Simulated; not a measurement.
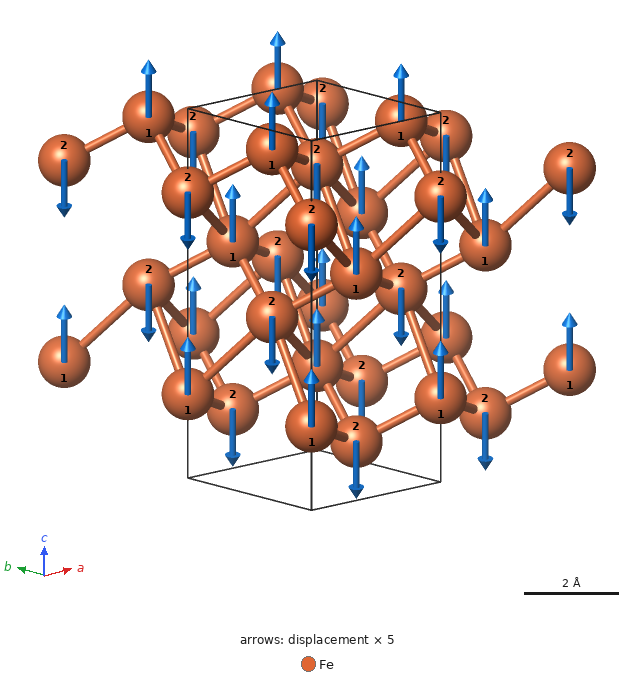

This is a relaxation of a crystal of Fe (built on the grey arsenic (A7)_166 type) (coarse preliminary run). The starting structure is drawn; blue arrows show the displacements (the part carried along by the change of the cell is left out), magnified 5 times.

A ball-and-stick model of the conventional cell (3 times the calculation's cell), repeated 2 × 2 × 1 with one cell outlined, seen from a free direction. Lengths and directions refer to the drawn axes.

Case: grey arsenic (A7) type (R-3m, No. 166).

Computed with DFT PBE, scalar-relativistic, plane waves, PAW.

Input file:
```yaml
crystal:
  lattice:
    - [1.5630294866, 0.9024154948, 2.8984507864]
    - [-1.5630294866, 0.9024154948, 2.8984507864]
    - [0.0, -1.8048309896, 2.8984507864]
  atoms:
    - { symbol: Fe, position: [0.22754, 0.22754, 0.22754], spin: 1.47 }
    - { symbol: Fe, position: [0.77246, 0.77246, 0.77246], spin: 1.47 }
basis:
  ecutwfc: 420
kpoints:
  mp_grid: { grid: [6, 6, 6] }
hamiltonian:
  xc: pbe
scf:
  occupations: { method: gaussian, width: 0.1 }
  lower_state_search: "off"
output:
  forces: true
  stress: true
  eigenvalues: true
  populations: true
magnetization:
  spin_polarized: true
relax:
  adjacent_minimum: "off"
  f_tol: 0.04
  max_steps: 70
  cell: { stress_tol: 0.4 }
```

What did the optimiser do to the structure, and how much energy did it gain?

The largest moves relative to the cell, 0.27 Å, are those of Fe1 and Fe2. Fe1 goes along +c. The drawn cell changes as follows: a = b 3.126 → 2.617 Å (−16.3 %), c 8.695 → 12.037 Å (+38.4 %); the volume changes by −3.0 %. Near-neighbour distances that change, for instance: Fe1–Fe1 3.126 → 2.617 Å, Fe1–Fe2 2.092 → 2.512 Å, Fe1–Fe2 (another image) 2.577 → 2.512 Å. Bond angles that change, for instance: Fe2–Fe1–Fe2 96.7° → 62.8°, Fe2–Fe1–Fe2 93.4° → 117.2°, Fe2–Fe1–Fe2 164.8° → 180.0°. The space group stays R-3m (No. 166). The energy falls by 945 meV per atom in 14 accepted moves (19 points after the start). Largest force component: 2.8 eV/Å at the start, 0.00013 eV/Å at the end. Pressure: 13.83 GPa at the start and 0.01 GPa at the end. The line search rejected the trial steps at points 6, 14 of the run, counted from 0. At 3 points the geometry stayed and the basis and grid were re-selected for the new cell (energy shift of 75.4 meV per atom at most each time).

The PBE cell relaxation behind this (2 atoms in its input) needed 57 s (wall time) on one thread (processor not recorded). The program was a development build.
